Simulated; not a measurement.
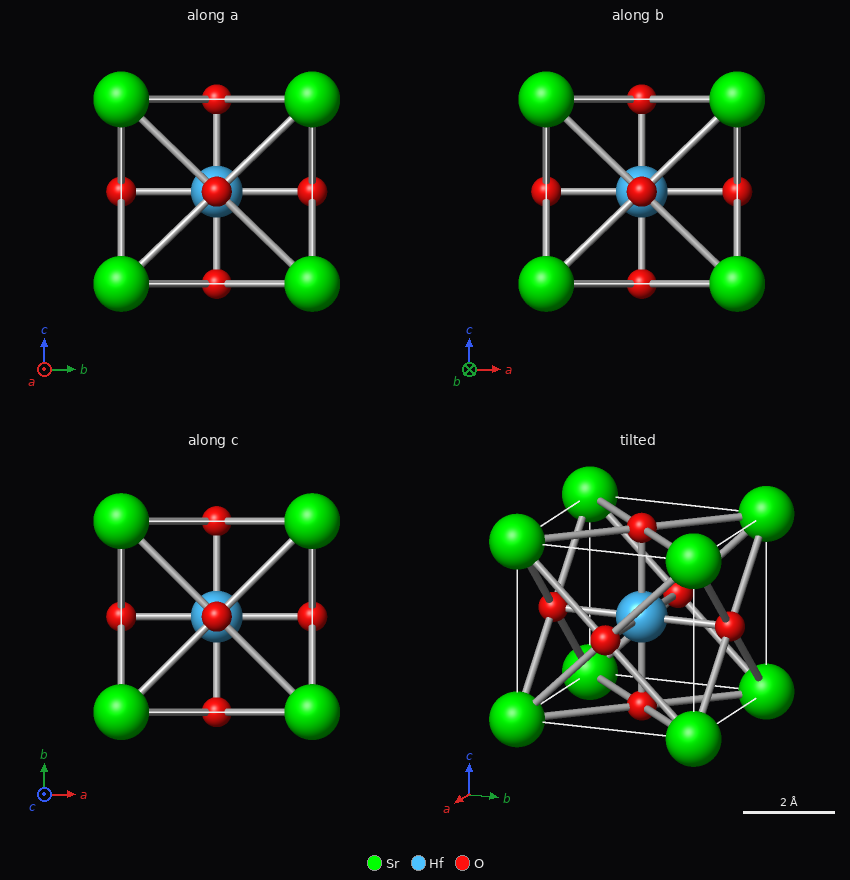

We look at a ball-and-stick model of the crystal along the a axis, along the b axis, along the c axis and slightly off an axis. The edges of the conventional unit cell are marked.

Lattice parameters: a = 4.2210 Å, b = 4.2210 Å, c = 4.0771 Å, α = 90.000°, β = 90.000°, γ = 90.000°.

Q: Give the structure in the form of a CIF with its space group and independent sites.

A:
```cif
data_structure
_symmetry_space_group_name_H-M 'P 4/m m m'
_symmetry_Int_Tables_number 123
_cell_length_a 4.2210
_cell_length_b 4.2210
_cell_length_c 4.0771
_cell_angle_alpha 90.000
_cell_angle_beta 90.000
_cell_angle_gamma 90.000
_cell_volume 72.64
loop_
_atom_site_label
_atom_site_type_symbol
_atom_site_symmetry_multiplicity
_atom_site_Wyckoff_symbol
_atom_site_fract_x
_atom_site_fract_y
_atom_site_fract_z
_atom_site_occupancy
Sr1 Sr 1 a 0.0000 0.0000 0.0000 1
Hf1 Hf 1 d 0.5000 0.5000 0.5000 1
O1 O 1 c 0.5000 0.5000 0.0000 1
O2 O 2 e 0.5000 0.0000 0.5000 1
```

Provenance: a structure type filled with these elements by a generator (whether the compound takes this form wasn't checked). The cell was then strained or its atoms displaced on purpose. The program was used for an electronic-structure calculation on it.

At this level of theory the cell isn't at rest (stretched, at -6 GPa), so its distances can differ from those at equilibrium, the more so the softer the solid.

Cost: the r2SCAN single point behind this (5 atoms in its input) needed 8.3 s on 2 threads (processor not recorded). The program was a development build.
